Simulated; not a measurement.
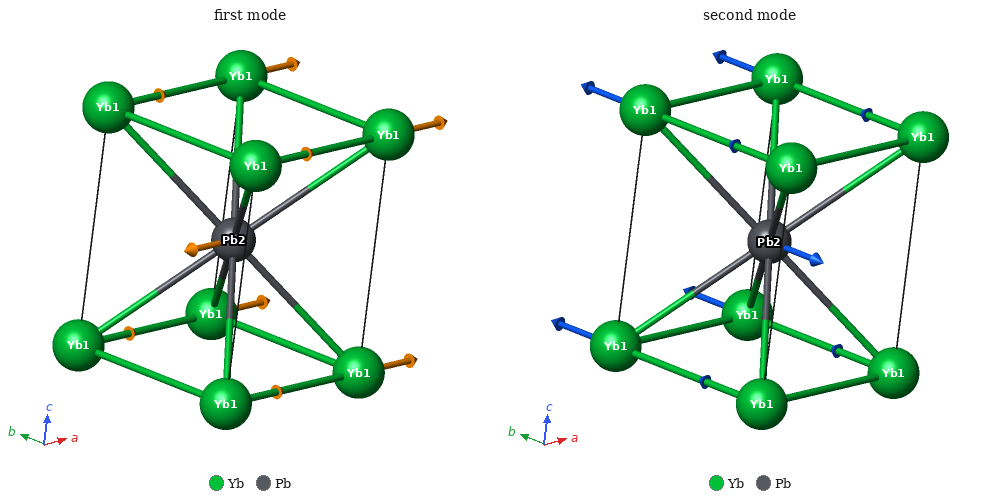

Two computed energy maps of cells of YbPb. The picture above is the structure of the first map; its two panels give the patterns of the first and the second mode as arrows.

Map 1

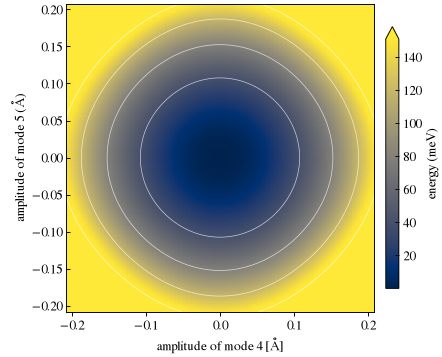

YbPb (P4/mmm, No. 123; 2 atoms in the cell). The energy is mapped over two normal modes frozen in (zone-centre modes of the 2-atom cell of this scan). The first coordinate is: amplitude of mode 4 (77 cm⁻¹), largest displacement; the second: amplitude of mode 5 (77 cm⁻¹), largest displacement. Nothing is relaxed (the cell and all other modes fixed). Grid: 11 × 11 points; 21 points were computed and 100 follow by symmetry. Points are written as (first, second). All energies are given in meV per cell relative to the lowest grid point. Theory: DFT PBEsol, scalar-relativistic, plane waves, PAW. Settings: cutoff 420 eV, k-mesh 12×12×10 in the order of the run's cell vectors, gaussian smearing 0.15 eV, no spin polarisation.

The picture shows a smooth colour map with a few white contour lines, one colour for all values above the top of the scale. Between grid points the surface is interpolated.

Map 2

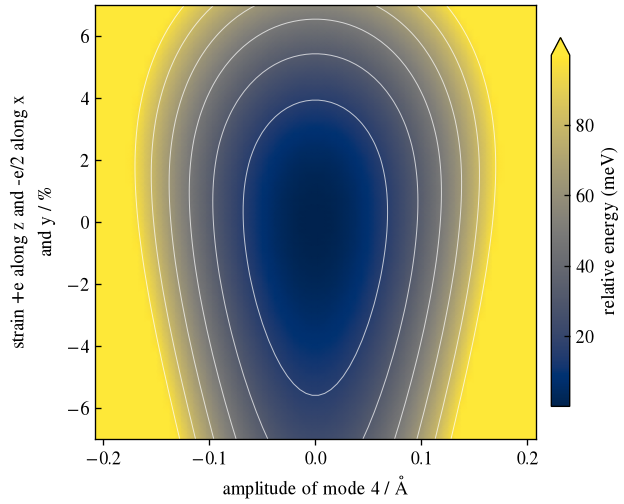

YbPb (P4/mmm, No. 123; 2 atoms in the cell). 
- The energy is mapped over a normal mode and a strain (zone-centre modes of the 2-atom cell of this scan) (x along [1 0 0], y along [0 1 0], z along [0 0 1] of the conventional cell).
- The first coordinate is: amplitude of mode 4 (77 cm⁻¹), largest displacement in the unstrained cell; the second: strain +e along z and -e/2 along x and y.
- Nothing is relaxed (the pattern is fixed in fractional coordinates).
- The scan uses an 11 × 7 grid; 42 points were computed and 35 follow by symmetry.
- Points are written as (first, second).
- Energies: meV per cell, counted from the lowest grid point.
- Method: DFT PBEsol, scalar-relativistic, plane waves, PAW. Settings: cutoff 420 eV, k-mesh 12×12×10 in the order of the run's cell vectors, gaussian smearing 0.15 eV, no spin polarisation.

The picture shows a smooth colour map with a few white contour lines, one colour for all values above the top of the scale. Between grid points the surface is interpolated.

Q: Summarise the maps one by one.

A: Map 1: The lowest grid point is at (0.000 Å, 0.000 Å). No other kind of well shows on this grid. The highest grid point, (−0.208 Å, −0.208 Å), lies 336 meV above the lowest.
Map 2: The lowest grid point is at (0.000 Å, 0.00 %). No other kind of well shows on this grid. The highest grid point, (−0.208 Å, −7.00 %), lies 214 meV above the lowest.

Q: Maps 1, 2 start from a relaxed reference structure. Do they show a way to lower its energy?

A: No. In each of them the reference is the lowest point, within the accuracy of the grid, so it is stable against the distortions scanned (other distortions weren't tried).

Of two timed runs behind this (inputs of 2 atoms), the shorter needed 7.8 min of wall time and the longer 12 min, on 2 threads of Arm Neoverse V2. Launch command: `dft run input.yaml --threads 2 --pin off --max-ram 5120MiB --backend cpu --events-out ev --progress --plain --runs-dir out`. The hosts were shared, and the program was a development build.
